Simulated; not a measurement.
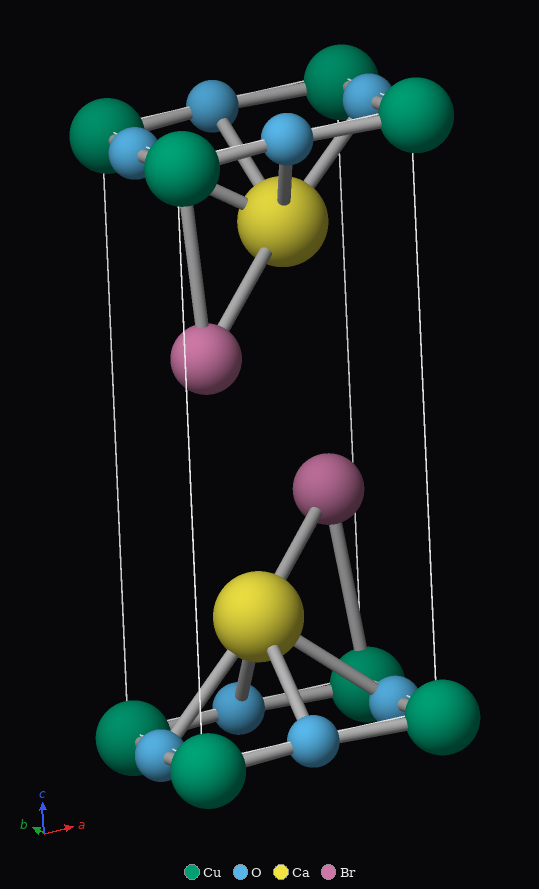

Crystal structure, ball-and-stick style, seen slightly off an axis. The frame is the cell (the run's own, in a reduced setting); atoms at its boundary are shown with their periodic copies.

```
CELL_PARAMETERS angstrom
-0.02136 -3.69426 0.05436
-4.01367 -0.02136 0.14068
-1.70414 -1.73673 -8.62343
ATOMIC_POSITIONS crystal
Cu 0.01500 0.97749 0.98563
O 0.47899 0.02364 0.99117
O 0.97828 0.49319 0.98642
Ca 0.39716 0.43212 0.18311
Ca 0.61709 0.57714 0.81177
Br 0.15416 0.21026 0.64475
Br 0.83528 0.81646 0.33510
```

Method used: DFT, PAW plane waves, r2SCAN+U. It ran with a 500 eV plane-wave basis, k-points about 0.36 Å⁻¹ apart, Fermi-Dirac smearing of 0.1 eV, U_eff = 2.50 eV on Cu d, collinear spins. The state is ferromagnetic.

Question: What are the atomic charges by Bader's partition?

Answer: Ca +1.57 e; Cu +1.04 e; Br -0.78 e; O -1.31 e.

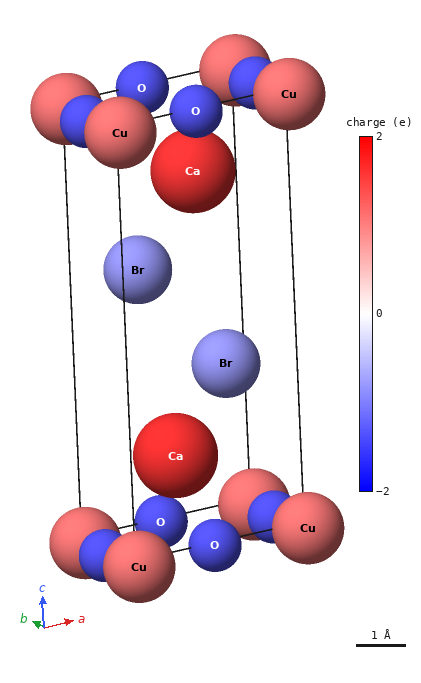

The atoms coloured by those charges.

The structure is a known structure type with the cell strained and the atoms shaken on purpose; no relaxation was done. A calculation with the program used it as input.

At this level of theory the cell isn't at rest (force components up to 3.1 eV/Å), so its distances can differ from those at equilibrium, the more so the softer the solid, and its magnetic state may change on relaxation.

Time and hardware: the run behind this (7 atoms in its input) took 3.4 min on one thread (processor not recorded). The program was a development build.
